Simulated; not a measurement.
## B: geometry relaxation (part 1 of 2)

The run: geometry relaxation of B (P6/mmm, 1 atom in the cell). Method and program: DFT, PBE, PAW with the program's default frozen-core files, scalar-relativistic, no spin polarisation.

The structure was built on a prototype by a generator; it need not be a known phase. The run did not end well. It belongs to a series of runs on one base structure; here: cell relaxed at zero pressure. Figures and captions count atoms from 1; the log counts them from 0 in places.

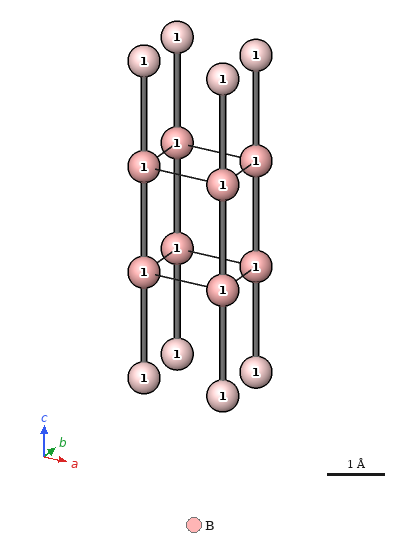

*The structure as given in the input (ball-and-stick view of the cell of the calculation, seen slightly off an axis; neighbours outside the cell are drawn fainter; atoms are numbered from 1 in the order of the input).*

**The input**
```yaml
crystal:
  lattice:
    - [2.0250204042, 0.0, 0.0]
    - [-1.0125102021, 1.7537191132, 0.0]
    - [0.0, 0.0, 1.90351918]
  atoms:
    - { symbol: B, position: [0.0, 0.0, 0.0] }
kpoints:
  mp_grid: { grid: [21, 21, 20] }
scf:
  occupations: { method: fermi_dirac, width: 0.1 }
hamiltonian:
  xc: pbe
  pseudopotentials: { kind: paw }
output:
  forces: true
  stress: true
relax:
  f_tol: 0.005
  max_steps: 40
  cell: {}
```

Run as:
```bash
dft run input.yaml --threads 1 --pin off --max-ram 2048MiB --backend cpu --events-out ev --progress --plain --runs-dir out
```

**Output**
```
Engine: dft, aarch64-unknown-linux-gnu
Pseudopotentials: kind: paw
Pseudopotential: B, paw, valence charge 3, recommended cutoff 420 eV (normal), B.paw
Functional definition: PBE
  parameter kappa = 0.804
  parameter beta = 0.06672455060314922
  exchange = pbe_x(kappa = kappa, mu = beta*pi^2/3)
  correlation = pbe_c(beta = beta)
Crystal: 1 atoms, lattice volume = 6.760 Å³
Basis set: ecut = 420 eV, 133 PW (Γ), exchange–correlation on 30×30×30 points (8 copies of the dense FFT grid, shifted against one another)
Bands: 6, of which v1, the nominal top of the filled ones, is band 2 counted from 1 (1 counted from 0)
Symmetry: 24 space group operations
Space group: P6/mmm (ITA 191), of the structure as read, at distance tolerance 1.9e-5 Å
k-points: 528 of 8820
Non-local potential: B, projectors of the file, l = 0: 2, l = 1: 2, l = 2: 1
PAW form: soft (Blöchl's): semilocal exchange-correlation on the pseudo side does not see the compensation charge
PAW one-centre angular grid: B, 110 points (default); XC on 64 Gauss nodes
Initial density: superposition of atomic densities (neutral atoms: chi_scale 0, normalization atom), corrected by the library's trained network
Initial wavefunctions: pseudopotential atomic-orbital guess
Functional: x = pbe(κ = 0.804, μ = 0.2195149727645171), c = pbe(β = 0.06672455060314922)
SCF iter   1: F=—  HF=-154.645911 eV  |F-HF|=—  |Δ(HF+E_count)|=         —  Δρ=6.02e-3  dr2=1.91e-3  ethr=1.77e-3  ⟨swp⟩=4.4  Hψ=23628  notcnv=0
preconditioner: auto → none  [metal: Δε(μ)=0.008 eV  Ē_g=22.261 eV  σ=0.100 eV  W_gap=0.02  n_scr=0 (ndim 8)  ℏωp=24.7 eV  f_vac=0.000  D(μ)=0.34/eV (n_scr^D=0)]
SCF iter   2: F=—  HF=-154.645364 eV  |F-HF|=—  |Δ(HF+E_count)|=   5.47e-4  Δρ=2.38e-3  dr2=2.88e-4  ethr=6.37e-5  ⟨swp⟩=1.0  Hψ=7392  notcnv=0
SCF iter   3: F=—  HF=-154.645304 eV  |F-HF|=—  |Δ(HF+E_count)|=   6.00e-5  Δρ=2.41e-4  dr2=1.80e-6  ethr=9.61e-6  ⟨swp⟩=1.1  Hψ=3127  notcnv=0
SCF iter   4: F=—  HF=-154.645307 eV  |F-HF|=—  |Δ(HF+E_count)|=   3.66e-6  Δρ=4.29e-5  dr2=5.20e-8  ethr=6.00e-8  ⟨swp⟩=1.4  Hψ=3364  notcnv=0
iter 5 did not close the SCF: its close was put off for the readings that it lacked (scf_convergence_deferred on its scf_iter line)
SCF iter   5: F=-154.645307 eV  HF=-154.645307 eV  |F-HF|=1.91e-10  |Δ(HF+E_count)|=   3.46e-8  Δρ=3.77e-6  dr2=6.56e-10  ethr=1.73e-9  ⟨swp⟩=1.8  Hψ=3711  notcnv=0
SCF iter   6: F=-154.645307 eV  HF=-154.645307 eV  |F-HF|=4.97e-12  |Δ(HF+E_count)|=  1.63e-10  Δρ=6.18e-7  dr2=1.66e-11  ethr=2.19e-11  ⟨swp⟩=1.0  Hψ=7833  notcnv=0
SCF 1 converged in 6 iterations: F = -154.645307 eV  dr2 = 1.66e-11
  greatest PAW one-centre occupation: 0.525 electrons in one spin orbital (limit 2), on the B atom at site 0 (counted from 0), in its partial waves of l = 0
relax step   1: F+E_penalty+E_count = -154.64530724 eV  Δ(F+E_penalty+E_count) = +0.000e0 eV  max|allowed force component| = 0.000e0 eV/Å  Δτ_max = 0.0000 Å  P = -8.269 GPa  Ω = 6.760 Å³  (6 SCF iters, dr2 threshold 1.00e-7 eV, accepted)
Crystal: 1 atoms, lattice volume = 6.619 Å³
Basis set: ecut = 420 eV, 145 PW (Γ), exchange–correlation on 30×30×30 points (8 copies of the dense FFT grid, shifted against one another)
Initial density: handed on by an earlier stage of this run
Initial wavefunctions: those handed on with the density
iter 1 solved again at ethr=2.04e-4 eV; its pass at ethr=3.10e-3 eV (dr2=6.12e-3 eV) is discarded
SCF iter   1: F=—  HF=-154.702974 eV  |F-HF|=—  |Δ(HF+E_count)|=         —  Δρ=1.13e-2  dr2=6.16e-3  ethr=2.04e-4  ⟨swp⟩=1.0  Hψ=30145  notcnv=0
preconditioner: auto → none  [metal: Δε(μ)=0.019 eV  Ē_g=22.606 eV  σ=0.100 eV  W_gap=0.05  n_scr=0 (ndim 8)  ℏωp=25.0 eV  f_vac=0.000  D(μ)=0.34/eV (n_scr^D=0)]
SCF iter   2: F=—  HF=-154.701024 eV  |F-HF|=—  |Δ(HF+E_count)|=   1.95e-3  Δρ=4.36e-3  dr2=8.91e-4  ethr=2.04e-4  ⟨swp⟩=1.0  Hψ=3168  notcnv=0
SCF iter   3: F=—  HF=-154.700698 eV  |F-HF|=—  |Δ(HF+E_count)|=   3.26e-4  Δρ=9.85e-5  dr2=1.55e-7  ethr=2.97e-5  ⟨swp⟩=1.0  Hψ=3169  notcnv=0
SCF iter   4: F=—  HF=-154.700700 eV  |F-HF|=—  |Δ(HF+E_count)|=   1.98e-6  Δρ=1.03e-5  dr2=1.52e-9  ethr=3.33e-9  ⟨swp⟩=4.0  Hψ=7242  notcnv=0
SCF iter   5: F=-154.700700 eV  HF=-154.700700 eV  |F-HF|=3.13e-12  |Δ(HF+E_count)|=   1.07e-9  Δρ=5.88e-7  dr2=1.46e-11  ethr=5.05e-11  ⟨swp⟩=1.1  Hψ=8731  notcnv=0
SCF 2 converged in 5 iterations: F = -154.700700 eV  dr2 = 1.46e-11
  greatest PAW one-centre occupation: 0.520 electrons in one spin orbital (limit 2), on the B atom at site 0 (counted from 0), in its partial waves of l = 0
relax step   2: F+E_penalty+E_count = -154.70070042 eV  Δ(F+E_penalty+E_count) = -5.539e-2 eV  max|allowed force component| = 0.000e0 eV/Å  Δτ_max = 0.0000 Å  P = -7.280 GPa  Ω = 6.619 Å³  energy of the carried Pulay correction = +1.535e-4 eV  (5 SCF iters, dr2 threshold 1.00e-7 eV, accepted)
[... from here on the SCF iterations and repeated set-up lines of each step are left out, up to the last step ...]
SCF 3 converged in 5 iterations: F = -154.803367 eV  dr2 = 7.77e-11
relax step   3: F+E_penalty+E_count = -154.80336721 eV  Δ(F+E_penalty+E_count) = -1.027e-1 eV  max|allowed force component| = 0.000e0 eV/Å  Δτ_max = 0.0000 Å  P = +5.286 GPa  Ω = 6.256 Å³  energy of the carried Pulay correction = +5.752e-4 eV  (5 SCF iters, dr2 threshold 1.00e-7 eV, accepted)
SCF 4 converged in 5 iterations: F = -154.833162 eV  dr2 = 3.19e-11
relax step   4: F+E_penalty+E_count = -154.83316240 eV  Δ(F+E_penalty+E_count) = -2.980e-2 eV  max|allowed force component| = 0.000e0 eV/Å  Δτ_max = 0.0000 Å  P = -0.580 GPa  Ω = 6.442 Å³  energy of the carried Pulay correction = +1.747e-4 eV  (5 SCF iters, dr2 threshold 1.00e-7 eV, accepted)
SCF 5 converged in 5 iterations: F = -154.850661 eV  dr2 = 5.51e-11
relax step   5: F+E_penalty+E_count = -154.85066104 eV  Δ(F+E_penalty+E_count) = -1.750e-2 eV  max|allowed force component| = 0.000e0 eV/Å  Δτ_max = 0.0000 Å  P = +6.654 GPa  Ω = 6.378 Å³  energy of the carried Pulay correction = +1.483e-4 eV  (5 SCF iters, dr2 threshold 1.00e-7 eV, accepted)
SCF 6 converged in 5 iterations: F = -154.862182 eV  dr2 = 1.15e-11
relax step   6: F+E_penalty+E_count = -154.86218181 eV  Δ(F+E_penalty+E_count) = -1.152e-2 eV  max|allowed force component| = 0.000e0 eV/Å  Δτ_max = 0.0000 Å  P = +0.882 GPa  Ω = 6.614 Å³  energy of the carried Pulay correction = -3.290e-4 eV  (5 SCF iters, dr2 threshold 1.00e-7 eV, accepted)
SCF 7 converged in 5 iterations: F = -154.874884 eV  dr2 = 1.46e-11
relax step   7: F+E_penalty+E_count = -154.87488403 eV  Δ(F+E_penalty+E_count) = -1.270e-2 eV  max|allowed force component| = 0.000e0 eV/Å  Δτ_max = 0.0000 Å  P = +1.390 GPa  Ω = 6.721 Å³  energy of the carried Pulay correction = -6.119e-4 eV  (5 SCF iters, dr2 threshold 1.00e-7 eV, accepted)
SCF 8 converged in 4 iterations: F = -154.897785 eV  dr2 = 1.35e-9
relax step   8: F+E_penalty+E_count = -154.89778527 eV  Δ(F+E_penalty+E_count) = -2.290e-2 eV  max|allowed force component| = 0.000e0 eV/Å  Δτ_max = 0.0000 Å  P = +3.069 GPa  Ω = 6.801 Å³  energy of the carried Pulay correction = -8.578e-4 eV  (4 SCF iters, dr2 threshold 1.00e-7 eV, accepted)
SCF 9 converged in 4 iterations: F = -154.936045 eV  dr2 = 7.10e-10
relax step   9: F+E_penalty+E_count = -154.93604477 eV  Δ(F+E_penalty+E_count) = -3.826e-2 eV  max|allowed force component| = 0.000e0 eV/Å  Δτ_max = 0.0000 Å  P = +5.414 GPa  Ω = 6.845 Å³  energy of the carried Pulay correction = -1.054e-3 eV  (4 SCF iters, dr2 threshold 1.00e-7 eV, accepted)
SCF 10 converged in 4 iterations: F = -154.969388 eV  dr2 = 4.76e-10
relax step  10: F+E_penalty+E_count = -154.96938828 eV  Δ(F+E_penalty+E_count) = -3.334e-2 eV  max|allowed force component| = 0.000e0 eV/Å  Δτ_max = 0.0000 Å  P = +8.047 GPa  Ω = 6.897 Å³  energy of the carried Pulay correction = -1.261e-3 eV  (4 SCF iters, dr2 threshold 1.00e-7 eV, accepted)
SCF 11 converged in 4 iterations: F = -154.993008 eV  dr2 = 5.46e-10
relax step  11: F+E_penalty+E_count = -154.99300844 eV  Δ(F+E_penalty+E_count) = -2.362e-2 eV  max|allowed force component| = 0.000e0 eV/Å  Δτ_max = 0.0000 Å  P = +4.592 GPa  Ω = 7.090 Å³  energy of the carried Pulay correction = -1.668e-3 eV  (4 SCF iters, dr2 threshold 1.00e-7 eV, accepted)
SCF 12 converged in 4 iterations: F = -155.002818 eV  dr2 = 1.65e-10
relax step  12: F+E_penalty+E_count = -155.00281756 eV  Δ(F+E_penalty+E_count) = -9.809e-3 eV  max|allowed force component| = 0.000e0 eV/Å  Δτ_max = 0.0000 Å  P = +2.307 GPa  Ω = 7.283 Å³  energy of the carried Pulay correction = -2.073e-3 eV  (4 SCF iters, dr2 threshold 1.00e-7 eV, accepted)
SCF 13 converged in 4 iterations: F = -155.003171 eV  dr2 = 3.10e-10
relax step  13: F+E_penalty+E_count = -155.00317066 eV  Δ(F+E_penalty+E_count) = -3.531e-4 eV  max|allowed force component| = 0.000e0 eV/Å  Δτ_max = 0.0000 Å  P = -1.050 GPa  Ω = 7.397 Å³  energy of the carried Pulay correction = -2.257e-3 eV  (4 SCF iters, dr2 threshold 1.00e-7 eV, accepted)
SCF 14 converged in 3 iterations: F = -155.003338 eV  dr2 = 1.67e-8
relax step  14: F+E_penalty+E_count = -155.00333773 eV  Δ(F+E_penalty+E_count) = -1.671e-4 eV  max|allowed force component| = 0.000e0 eV/Å  Δτ_max = 0.0000 Å  P = -0.005 GPa  Ω = 7.374 Å³  energy of the carried Pulay correction = -2.229e-3 eV  (3 SCF iters, dr2 threshold 1.00e-7 eV, accepted)
SCF 15 converged in 3 iterations: F = -155.003336 eV  dr2 = 4.84e-10
relax step  15: F+E_penalty+E_count = -155.00333637 eV  Δ(F+E_penalty+E_count) = +1.361e-6 eV  max|allowed force component| = 0.000e0 eV/Å  Δτ_max = 0.0000 Å  P = +0.002 GPa  Ω = 7.374 Å³  energy of the carried Pulay correction = -2.230e-3 eV  (3 SCF iters, dr2 threshold 7.45e-9 eV, accepted)
SCF 16 converged in 6 iterations: F = -155.107668 eV  dr2 = 2.21e-12
relax step  16: F+E_penalty+E_count = -155.10766810 eV  Δ(F+E_penalty+E_count) = -1.043e-1 eV  max|allowed force component| = 0.000e0 eV/Å  Δτ_max = 0.0000 Å  P = +5.916 GPa  Ω = 7.374 Å³  stress off target by 2.01e1 GPa  SCF on the basis re-selected at this cell (its energy is not comparable with the rows above)  (6 SCF iters)
SCF 17 converged in 4 iterations: F = -155.133383 eV  dr2 = 1.17e-9
relax step  17: F+E_penalty+E_count = -155.13338274 eV  Δ(F+E_penalty+E_count) = -2.571e-2 eV  max|allowed force component| = 0.000e0 eV/Å  Δτ_max = 0.0000 Å  P = +4.291 GPa  Ω = 7.604 Å³  energy of the carried Pulay correction = -5.946e-4 eV  (4 SCF iters, dr2 threshold 1.00e-7 eV, accepted)
SCF 18 converged in 4 iterations: F = -155.152242 eV  dr2 = 1.30e-9
relax step  18: F+E_penalty+E_count = -155.15224205 eV  Δ(F+E_penalty+E_count) = -1.886e-2 eV  max|allowed force component| = 0.000e0 eV/Å  Δτ_max = 0.0000 Å  P = +3.808 GPa  Ω = 7.814 Å³  energy of the carried Pulay correction = -1.245e-3 eV  (4 SCF iters, dr2 threshold 1.00e-7 eV, accepted)
SCF 19 converged in 4 iterations: F = -155.166292 eV  dr2 = 1.78e-9
relax step  19: F+E_penalty+E_count = -155.16629198 eV  Δ(F+E_penalty+E_count) = -1.405e-2 eV  max|allowed force component| = 0.000e0 eV/Å  Δτ_max = 0.0000 Å  P = +2.947 GPa  Ω = 8.048 Å³  energy of the carried Pulay correction = -2.131e-3 eV  (4 SCF iters, dr2 threshold 1.00e-7 eV, accepted)
SCF 20 converged in 4 iterations: F = -155.175419 eV  dr2 = 2.16e-9
relax step  20: F+E_penalty+E_count = -155.17541912 eV  Δ(F+E_penalty+E_count) = -9.127e-3 eV  max|allowed force component| = 0.000e0 eV/Å  Δτ_max = 0.0000 Å  P = +1.802 GPa  Ω = 8.300 Å³  energy of the carried Pulay correction = -3.284e-3 eV  (4 SCF iters, dr2 threshold 1.00e-7 eV, accepted)
SCF 21 converged in 4 iterations: F = -155.180680 eV  dr2 = 4.39e-9
relax step  21: F+E_penalty+E_count = -155.18068041 eV  Δ(F+E_penalty+E_count) = -5.261e-3 eV  max|allowed force component| = 0.000e0 eV/Å  Δτ_max = 0.0000 Å  P = +0.949 GPa  Ω = 8.544 Å³  energy of the carried Pulay correction = -4.578e-3 eV  (4 SCF iters, dr2 threshold 1.00e-7 eV, accepted)
SCF 22 converged in 4 iterations: F = -155.182485 eV  dr2 = 3.65e-9
relax step  22: F+E_penalty+E_count = -155.18248453 eV  Δ(F+E_penalty+E_count) = -1.804e-3 eV  max|allowed force component| = 0.000e0 eV/Å  Δτ_max = 0.0000 Å  P = +0.315 GPa  Ω = 8.783 Å³  energy of the carried Pulay correction = -5.802e-3 eV  (4 SCF iters, dr2 threshold 1.00e-7 eV, accepted)
SCF 23 converged in 4 iterations: F = -155.182295 eV  dr2 = 1.28e-9
relax step  23: F+E_penalty+E_count = -155.18229452 eV  Δ(F+E_penalty+E_count) = +1.900e-4 eV  max|allowed force component| = 0.000e0 eV/Å  Δτ_max = 0.0000 Å  P = +0.027 GPa  Ω = 8.877 Å³  energy of the carried Pulay correction = -6.264e-3 eV  (4 SCF iters, dr2 threshold 1.00e-7 eV, accepted)
SCF 24 converged in 3 iterations: F = -155.182256 eV  dr2 = 5.84e-9
relax step  24: F+E_penalty+E_count = -155.18225562 eV  Δ(F+E_penalty+E_count) = +3.890e-5 eV  max|allowed force component| = 0.000e0 eV/Å  Δτ_max = 0.0000 Å  P = +0.001 GPa  Ω = 8.885 Å³  energy of the carried Pulay correction = -6.305e-3 eV  (3 SCF iters, dr2 threshold 1.29e-8 eV, accepted)
SCF 25 converged in 5 iterations: F = -155.196338 eV  dr2 = 5.71e-12
relax step  25: F+E_penalty+E_count = -155.19633767 eV  Δ(F+E_penalty+E_count) = -1.408e-2 eV  max|allowed force component| = 0.000e0 eV/Å  Δτ_max = 0.0000 Å  P = +0.710 GPa  Ω = 8.885 Å³  stress off target by 2.48e0 GPa  SCF on the basis re-selected at this cell (its energy is not comparable with the rows above)  (5 SCF iters)
SCF 26 converged in 4 iterations: F = -155.198684 eV  dr2 = 3.69e-9
relax step  26: F+E_penalty+E_count = -155.19868409 eV  Δ(F+E_penalty+E_count) = -2.346e-3 eV  max|allowed force component| = 0.000e0 eV/Å  Δτ_max = 0.0000 Å  P = +0.399 GPa  Ω = 9.121 Å³  energy of the carried Pulay correction = -4.962e-4 eV  (4 SCF iters, dr2 threshold 1.00e-7 eV, accepted)
SCF 27 converged in 4 iterations: F = -155.199693 eV  dr2 = 2.86e-9
relax step  27: F+E_penalty+E_count = -155.19969270 eV  Δ(F+E_penalty+E_count) = -1.009e-3 eV  max|allowed force component| = 0.000e0 eV/Å  Δτ_max = 0.0000 Å  P = +0.157 GPa  Ω = 9.355 Å³  energy of the carried Pulay correction = -1.086e-3 eV  (4 SCF iters, dr2 threshold 1.00e-7 eV, accepted)
SCF 28 converged in 4 iterations: F = -155.199844 eV  dr2 = 1.81e-9
relax step  28: F+E_penalty+E_count = -155.19984443 eV  Δ(F+E_penalty+E_count) = -1.517e-4 eV  max|allowed force component| = 0.000e0 eV/Å  Δτ_max = 0.0000 Å  P = +0.217 GPa  Ω = 9.547 Å³  energy of the carried Pulay correction = -1.644e-3 eV  (4 SCF iters, dr2 threshold 1.00e-7 eV, accepted)
SCF 29 converged in 4 iterations: F = -155.199494 eV  dr2 = 2.83e-9
relax step  29: F+E_penalty+E_count = -155.19949364 eV  Δ(F+E_penalty+E_count) = +3.508e-4 eV  max|allowed force component| = 0.000e0 eV/Å  Δτ_max = 0.0000 Å  P = +0.170 GPa  Ω = 9.736 Å³  energy of the carried Pulay correction = -2.271e-3 eV  (4 SCF iters, dr2 threshold 1.00e-7 eV, accepted)
SCF 30 converged in 3 iterations: F = -155.199404 eV  dr2 = 5.98e-8
relax step  30: F+E_penalty+E_count = -155.19940350 eV  Δ(F+E_penalty+E_count) = +9.014e-5 eV  max|allowed force component| = 0.000e0 eV/Å  Δτ_max = 0.0000 Å  P = +0.009 GPa  Ω = 9.764 Å³  energy of the carried Pulay correction = -2.375e-3 eV  (3 SCF iters, dr2 threshold 1.00e-7 eV, accepted)
SCF 31 converged in 4 iterations: F = -155.199289 eV  dr2 = 2.92e-10
relax step  31: F+E_penalty+E_count = -155.19928938 eV  Δ(F+E_penalty+E_count) = +1.141e-4 eV  max|allowed force component| = 0.000e0 eV/Å  Δτ_max = 0.0000 Å  P = -0.004 GPa  Ω = 9.798 Å³  energy of the carried Pulay correction = -2.495e-3 eV  (4 SCF iters, dr2 threshold 6.97e-9 eV, accepted)
SCF 32 converged in 5 iterations: F = -155.202963 eV  dr2 = 1.48e-12
relax step  32: F+E_penalty+E_count = -155.20296303 eV  Δ(F+E_penalty+E_count) = -3.674e-3 eV  max|allowed force component| = 0.000e0 eV/Å  Δτ_max = 0.0000 Å  P = +0.044 GPa  Ω = 9.798 Å³  stress off target by 5.17e-1 GPa  SCF on the basis re-selected at this cell (its energy is not comparable with the rows above)  (5 SCF iters)
SCF 33 converged in 4 iterations: F = -155.203131 eV  dr2 = 6.54e-9
relax step  33: F+E_penalty+E_count = -155.20313130 eV  Δ(F+E_penalty+E_count) = -1.683e-4 eV  max|allowed force component| = 0.000e0 eV/Å  Δτ_max = 0.0000 Å  P = +0.101 GPa  Ω = 10.026 Å³  energy of the carried Pulay correction = -4.608e-4 eV  (4 SCF iters, dr2 threshold 1.00e-7 eV, accepted)
SCF 34 converged in 4 iterations: F = -155.202927 eV  dr2 = 4.87e-9
relax step  34: F+E_penalty+E_count = -155.20292676 eV  Δ(F+E_penalty+E_count) = +2.045e-4 eV  max|allowed force component| = 0.000e0 eV/Å  Δτ_max = 0.0000 Å  P = +0.071 GPa  Ω = 10.259 Å³  energy of the carried Pulay correction = -1.005e-3 eV  (4 SCF iters, dr2 threshold 1.00e-7 eV, accepted)
SCF 35 converged in 4 iterations: F = -155.202598 eV  dr2 = 5.55e-9
relax step  35: F+E_penalty+E_count = -155.20259835 eV  Δ(F+E_penalty+E_count) = +3.284e-4 eV  max|allowed force component| = 0.000e0 eV/Å  Δτ_max = 0.0000 Å  P = +0.004 GPa  Ω = 10.405 Å³  energy of the carried Pulay correction = -1.388e-3 eV  (4 SCF iters, dr2 threshold 4.03e-8 eV, accepted)
SCF 36 converged in 4 iterations: F = -155.202621 eV  dr2 = 7.46e-12
```

A run of the calculation behind this lasted 54 s of wall time on one thread of Arm Neoverse V2, with a peak memory of 0.31 GiB. The host was shared, and the program was a development build.
